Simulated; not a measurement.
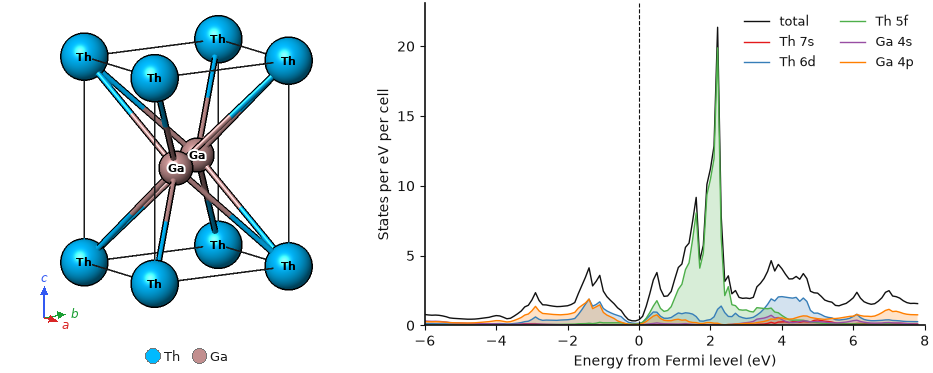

Density of states of ThGa₂, space group P6/mmm, 3 atoms in the cell, AlB2 type, beside the structure. Computed with an electronic-structure code: DFT LDA, scalar-relativistic, plane waves, PAW, no spin polarisation, 8×8×8 k mesh, 420 eV cutoff, Gaussian smearing of 0.05 eV. Energies are counted from the Fermi level. The partial curves are projected on Löwdin-orthogonalised atomic shells.

It is a metal. The density of states at the Fermi level isn't well fixed here: it changes fast, and within 0.3 eV it runs from 0.32 to 2.3 per eV and cell. Over the range shown, the centre of the Th 5f weight lies 2.0 eV above the Fermi level, and the shell is essentially empty. The tallest peak in the window is at 2.2 eV; by projected weight it is Th 5f (90 %).

Spin-orbit coupling is left out, which matters for Th.

Time and hardware: the LDA single point behind this (3 atoms in its input) took 12 s of wall time on 4 threads of Arm Neoverse N1, with a peak memory of 0.51 GiB. The host was shared, so the time is rough. The program was a development build.
